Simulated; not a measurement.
# Calculations on Ba16H

## 1. Relaxation

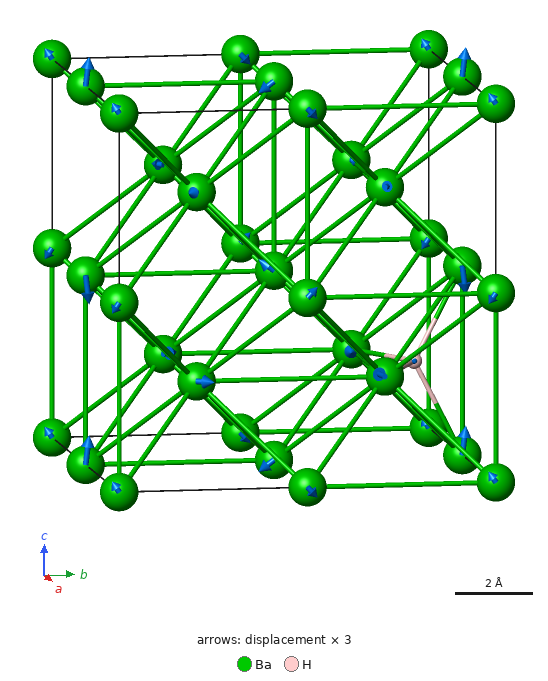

This is a relaxation of a defect cell of composition Ba₁₆H. The starting structure is drawn; blue arrows show the displacements, 3 times their true length.

Style: ball-and-stick. Shown: the cell of the calculation, slightly off an axis.

It is an interstitial H in bcc Ba. The run prepares the start of a later molecular dynamics calculation, from a guessed geometry.

Computed with DFT PBEsol, scalar-relativistic, plane waves, PAW. Set-up: plane-wave cutoff 420 eV; k-point mesh 2 × 2 × 2; occupations fermi dirac; smearing width 0.1 eV; no spin polarisation; atoms relaxed in a fixed cell; force threshold 0.08 eV/Å; at most 25 steps.

Question: Atoms of which element are displaced furthest, and by how much?

Answer: Barium: up to 0.26 Å, against 0.03 Å for hydrogen.

Question: What did the optimiser do to the structure, and how much energy did it gain?

Answer: The largest moves, 0.26 Å, are those of Ba atoms. Largest moves by element: Ba 0.26 Å, H 0.03 Å. The cell stays as it was. Some distances before and after: Ba–Ba 5.020 → 4.504 Å, Ba–Ba 5.020 → 4.543 Å, Ba–Ba 4.347 → 4.113 Å, Ba–H 2.832 → 2.603 Å. Among the angles between lasting bonds that change: Ba–H–Ba 127.7° → 121.2°, Ba–H–Ba 126.0° → 119.8°, Ba–H–Ba 100.6° → 104.2°. The energy falls by 0.177 eV per cell of the calculation in 2 geometry steps. Largest force component: 0.36 eV/Å at the start, 0.034 eV/Å at the end. Cost: 13 s on 4 threads of AMD EPYC 9R45 96-Core Processor (Zen 5), on a shared host, peak memory 2.9 GiB.

## 2. Dynamics

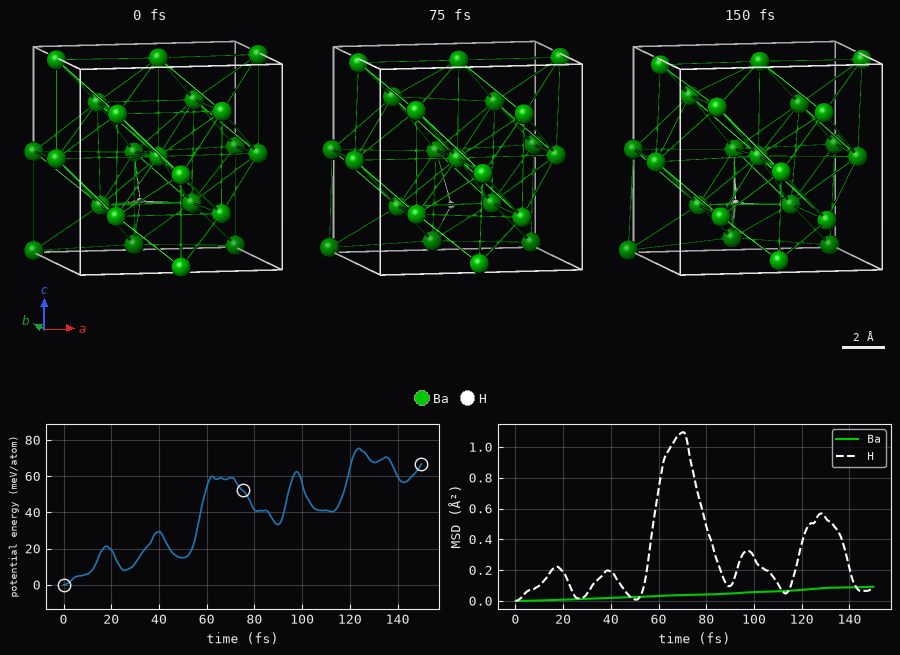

Molecular dynamics of Ba with an interstitial H (17 atoms in the cell), 150 fs long. Frames and the history of the run. A ball-and-stick model of the simulation cell, seen slightly off an axis. Bonds to atoms that aren't drawn are left out.

Theory: DFT PBEsol, scalar-relativistic, plane waves, PAW. Run with plane-wave cutoff 420 eV; k-point mesh 2 × 2 × 2; Fermi-Dirac smearing 0.1 eV; Langevin thermostat (NVT); set temperature 1500 K; time step 0.5 fs; friction 0.05 per fs.

The input:
```yaml
crystal:
  lattice:
    - [10.04, 0.0, 0.0]
    - [0.0, 10.04, 0.0]
    - [0.0, 0.0, 10.04]
  atoms:
    - { symbol: Ba, position: [-0.00013377, -0.00646974, 0.00967221] }
    - { symbol: Ba, position: [0.49981392, 0.0031317, 0.02585293] }
    - { symbol: Ba, position: [-0.00010606, 0.50890891, -0.00943544] }
    - { symbol: Ba, position: [-0.00013138, -0.00645715, 0.4904866] }
    - { symbol: Ba, position: [0.23912973, 0.26413937, 0.25008495] }
    - { symbol: Ba, position: [0.49985261, 0.48617055, -0.01028194] }
    - { symbol: Ba, position: [0.49981741, 0.00320185, 0.47444333] }
    - { symbol: Ba, position: [0.76060664, 0.26414828, 0.25008454] }
    - { symbol: Ba, position: [-0.00010661, 0.50892305, 0.50956552] }
    - { symbol: Ba, position: [0.27352237, 0.7456386, 0.25012027] }
    - { symbol: Ba, position: [0.24038843, 0.24140726, 0.75005866] }
    - { symbol: Ba, position: [0.49985209, 0.48617176, 0.51043314] }
    - { symbol: Ba, position: [0.72600747, 0.74572024, 0.25012349] }
    - { symbol: Ba, position: [0.75938485, 0.24143603, 0.75005792] }
    - { symbol: Ba, position: [0.25944684, 0.75661961, 0.75007272] }
    - { symbol: Ba, position: [0.74028631, 0.75662898, 0.75007503] }
    - { symbol: H, position: [0.49968324, 0.8732728, 0.25020507] }
basis:
  ecutwfc: 420.0
kpoints:
  mp_grid: { grid: [2, 2, 2] }
hamiltonian:
  xc: pbesol
scf:
  occupations: { method: fermi_dirac, width: 0.1 }
  lower_state_search: "off"
md:
  timestep: 0.5
  n_steps: 300
  ensemble: nvt_langevin
  temperature: 1500.0
  initial_velocities: maxwell_boltzmann
  seed: 522873
  friction: 0.05
```

Launched with:
```bash
dft run input.yaml --threads 4 --pin off --max-ram 10240MiB --backend cpu --events-out ev --progress --plain --runs-dir out
```

**What do the frames and curves show?**

Root-mean-square distances from the starting positions over the second half, with the common drift of all atoms taken out: H 0.54 Å, Ba 0.26 Å. The run lasts only 150 fs, too short to tell vibration from diffusion. Over the second half the temperature averages 1345 K (spread ±251 K). The potential energy is still drifting at the end, so the run hasn't reached equilibrium. The potential energy in the second half lies on average 53.9 meV per atom above the first frame.

The run took 14 min on 4 threads of AMD EPYC 9R45 96-Core Processor (Zen 5) (shared host), peak memory 3.6 GiB.

## 3. Dynamics

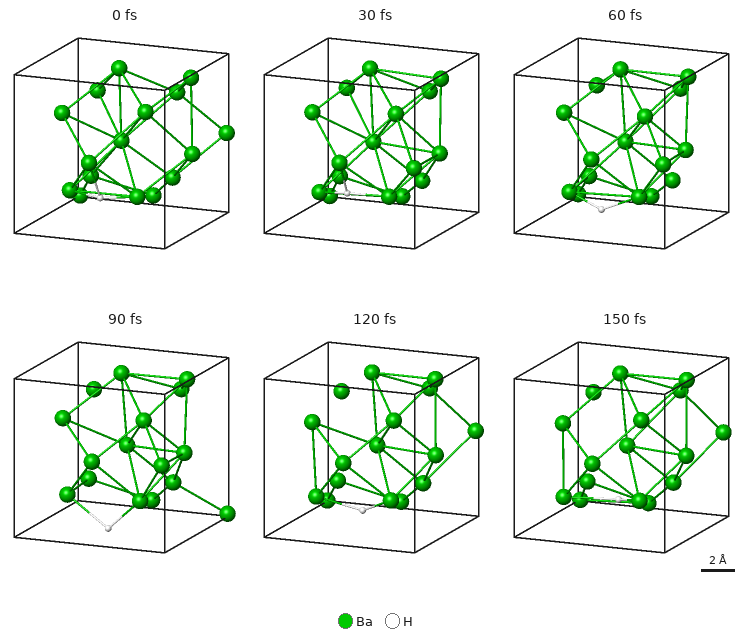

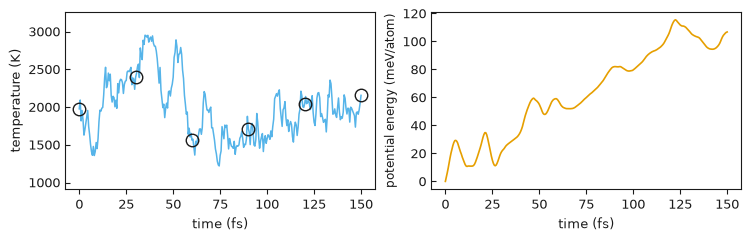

Molecular dynamics of Ba with an interstitial H (17 atoms in the cell), 150 fs long. It starts from the last geometry of an earlier run, with fresh velocities. Frames and the history of the run. The picture is a ball-and-stick view of the simulation cell, seen from a free direction. Atoms that leave the cell re-enter on the other side. Bonds to atoms that aren't drawn are left out.

Theory: DFT PBEsol, scalar-relativistic, plane waves, PAW. Settings: plane-wave cutoff 420 eV; k-point mesh 2 × 2 × 2; Fermi-Dirac smearing 0.1 eV; Langevin thermostat (NVT); set temperature 2100 K; time step 0.5 fs; friction 0.05 per fs.

**What do the frames and curves show?**

The mean temperature in the second half is 1816 K (standard deviation 231 K). The potential energy is still drifting at the end, so the run hasn't reached equilibrium. The potential energy in the second half lies on average 91.0 meV per atom above the first frame. Root-mean-square distances from the starting positions over the second half, with the common drift of all atoms taken out: H 2.04 Å, Ba 0.36 Å. The run lasts only 150 fs, too short to tell vibration from diffusion.

The run took 15 min on 4 threads of AMD EPYC 9R45 96-Core Processor (Zen 5) (shared host), peak memory 3.6 GiB.
